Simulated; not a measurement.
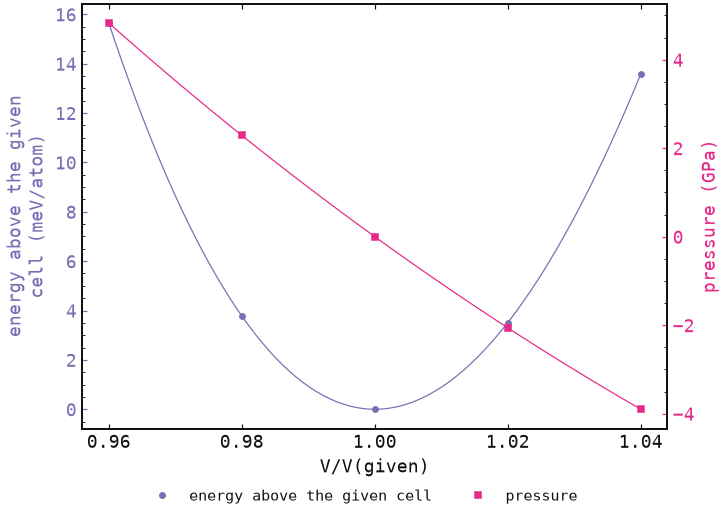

Method: plane-wave density functional theory, PAW datasets, Gaussian smearing 0.05 eV: equation of state, the given zero-pressure cell scaled in volume with shape and atoms relaxed (as far as symmetry leaves them free). Level: r2SCAN with rVV10, no spin polarisation. The state reached is without moments.

exact exchange fraction 0; fraction rule fixed; exchange screening 0 1/Å; wave cutoff 500 eV; k mesh 8×8×8.

Cell as given: a = 4.238 Å, b = 4.238 Å, c = 4.238 Å, α = 60.00°, β = 60.00°, γ = 60.00°; 2 atoms.

Caption: Energy above the given cell and pressure against V/V(given) for ThAs, space group Fm-3m (No. 225) (cell built by us, not taken from a database).

V(given) is 26.91 Å³/atom.

The energy above the given cell is 15.65 meV/atom at V/V(given) 0.96 and 13.58 meV/atom at 1.04; the lowest computed point is at V/V(given) 1.00 (0.00 meV/atom). The pressure falls from 4.83 GPa at V/V(given) 0.96 to −3.90 GPa at 1.04, and changes sign near 1.00. The bulk modulus is 108 GPa. The bulk modulus pressure slope is 4.29. The gap on the k mesh is 0 eV.

Limits of the calculation: no spin-orbit coupling, which matters for these elements.

Run times: 5 of the runs behind this (inputs of 2 atoms) needed 1.7 to 1.8 s of wall time each (median 1.7 s), on 4 threads of Arm Neoverse V2. Launch command: `dft run input.yaml --threads 4 --pin off --max-ram 6144MiB --backend cpu --events-out ev --progress --plain --runs-dir out`. The hosts were shared with other jobs. The program was a development build.
